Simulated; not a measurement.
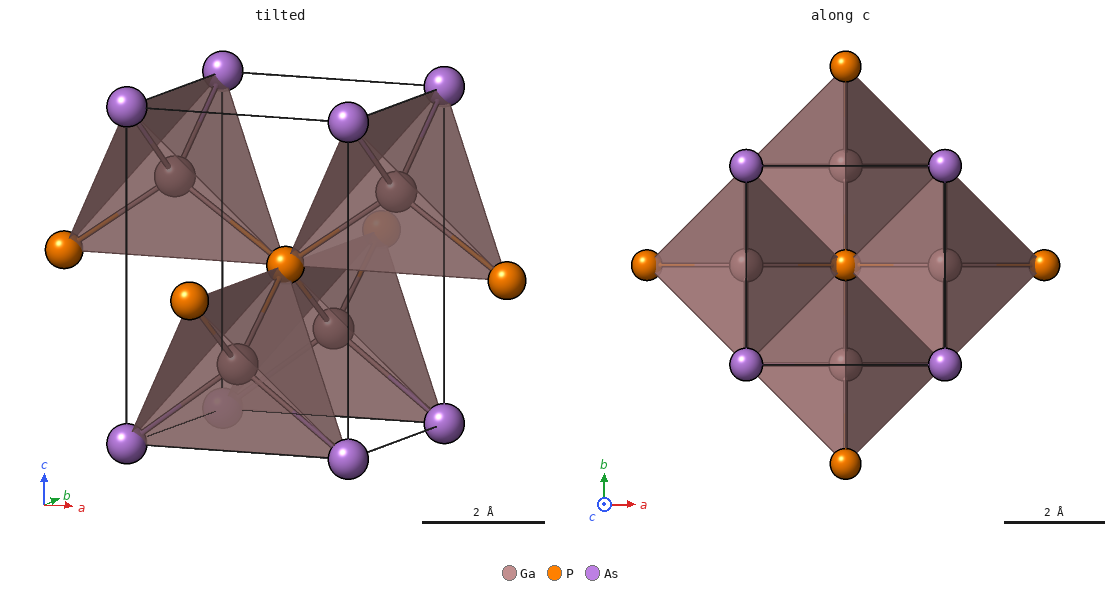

An orthographic polyhedral view of the structure, slightly off an axis and along the c axis. The parallelepiped is the conventional unit cell. A few atoms beyond the faces are included. Cell: a = 3.98 Å, b = 3.98 Å, c = 5.63 Å, α = 90.00°, β = 90.00°, γ = 90.00°.

The initial geometry was a structure type filled with these elements by a generator (whether the compound takes this form wasn't checked). Earlier steps of the study may have refined or changed the cell and positions. A calculation with the program used it as input.

**Explain the picture.**

The stoichiometry is Ga2AsP. The lattice is primitive tetragonal and the space group P-4m2 (No. 115). Cell content 2 Ga, 1 As, 1 P; Z = 1. Ga bonds to two P and two As in a tetrahedral arrangement (about 2.4 Å to P, 2.5 Å to As). Around each P lie four Ga in a tetrahedral arrangement at about 2.4 Å. Each As atom has four Ga in a tetrahedral arrangement at about 2.5 Å around it. The bonds build a three-dimensional framework.

Computational set-up: DFT PBE, scalar-relativistic, plane waves, PAW, plane waves up to 420 eV, 8×8×6 k-mesh, Gaussian smearing of 0.02 eV, no spin polarisation.

**Predict the gap.**

A semiconductor at this level, with a gap of 0.81 eV, direct.

**What Bader charges do the atoms carry?**

Ga +0.76 e; As -0.69 e; P -0.83 e.

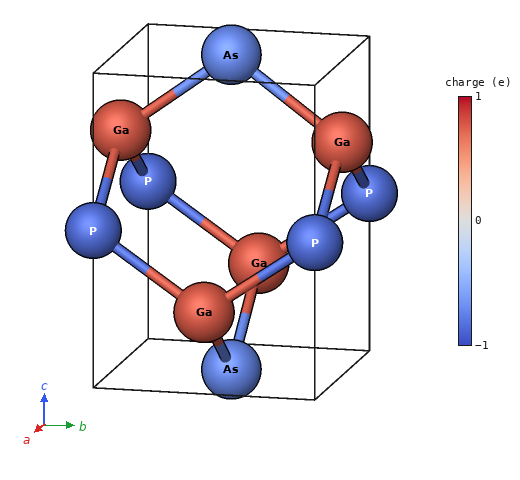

The atoms coloured by those charges. The run's cell of 4 atoms is drawn, so axes and origin can differ from the first picture.

**Are forces and stress small enough to call this relaxed?**

Yes. All forces vanish to within 0.01 eV/Å. The pressure is 0.0 GPa, close to zero.

Timing: the PBE single point behind this (4 atoms in its input) took 3.2 min of wall time on one thread of AMD EPYC 7R43 (Zen 3), with a peak memory of 0.57 GiB. The command was `dft run input.yaml --threads 1 --pin off --max-ram 2560MiB --backend cpu --events-out ev --progress --plain --runs-dir out`. The host was shared, and the program was a development build.
